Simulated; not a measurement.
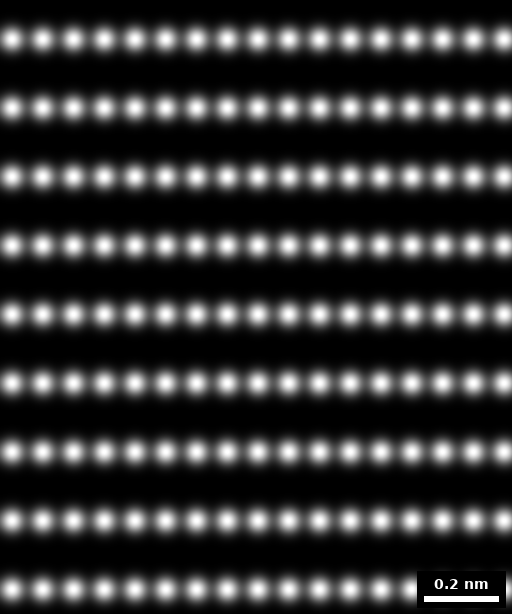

Dark-field STEM-like image of Ru (Fm-3m, No. 225) along [210]. Simulated incoherent Z contrast: every atom adds Z^1.7 spread by a probe of 0.53 Å full width; channelling and multiple scattering are left out. Atomic positions: the input geometry of a calculation; the starting structure was generated, so it need not be a known form of this composition.

**Describe what the image shows.**

The columns repeat on a rectangular net of 0.84 × 1.88 Å (plane group p2mm). All columns are alike (Ru). The shortest distance between visible columns is 0.84 Å in projection. Along the beam the structure repeats every 8.41 Å (by the cell; the image doesn't show it).

Timing: the HSE06 single point behind this needed 65 s on 4 threads (processor not recorded). The program was a development build.
